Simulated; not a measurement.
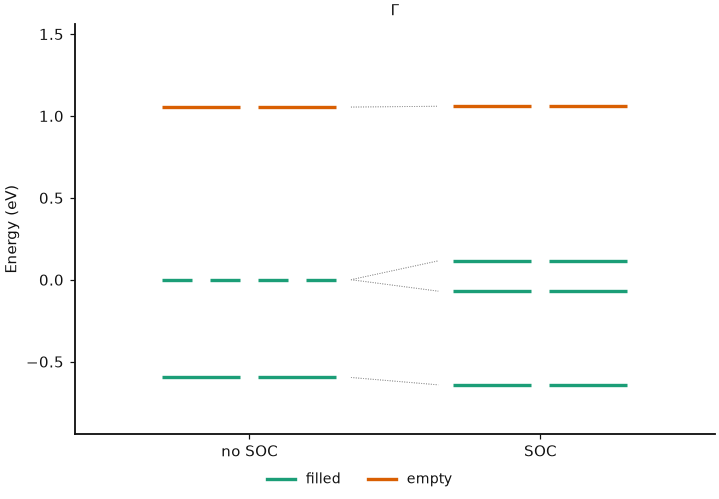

Levels at Γ, each bar one state with spin counted. Zero is the valence top without spin-orbit coupling, and the two sets are aligned on the mean of the six top valence states at Γ.

System: wurtzite GaAs, space group P6_3mc, 4 atoms in the cell, relaxed with r2SCAN, then under −3 % epitaxial xy strain; a = 3.875 Å, c = 6.660 Å (hexagonal axes). Run without spin-orbit coupling: r2SCAN, built-in PAW set, 12×12×4 k mesh, 500 eV cutoff, fixed occupations. Run with it: r2SCAN, built-in PAW set, 12×12×4 k mesh, 500 eV cutoff, Fermi-Dirac smearing of 0.02 eV. Neither carries moments.

Question: How does spin-orbit coupling change the valence top at Γ?

Answer: Without it a twofold level lies 0.597 eV above a single one. The coupling mixes them into three pairs, the lower two 0.185 and 0.757 eV under the top one.

Question: What happens to the direct gaps?

Answer: The vertical gap goes from 1.05 to 0.94 eV at Γ.

Question: And the smallest gap over all k points computed?

Answer: It narrows from 1.05 eV (valence top at Γ, conduction bottom at Γ) to 0.94 eV.

The PAW data sets were made with another functional. LDA, GGA and most meta-GGA functionals understate gaps. The usual form of GaAs is zincblende.

Time and hardware: of two timed runs behind this (inputs of 4 atoms), the shorter took 11 s of wall time and the longer 14 s, on 2 threads of AMD EPYC 7R13 (Zen 3), plus one NVIDIA H100 GPU for one of the runs. Of these: r2SCAN single point, 14 s on 2 threads. The hosts were shared, and the program was a development build.
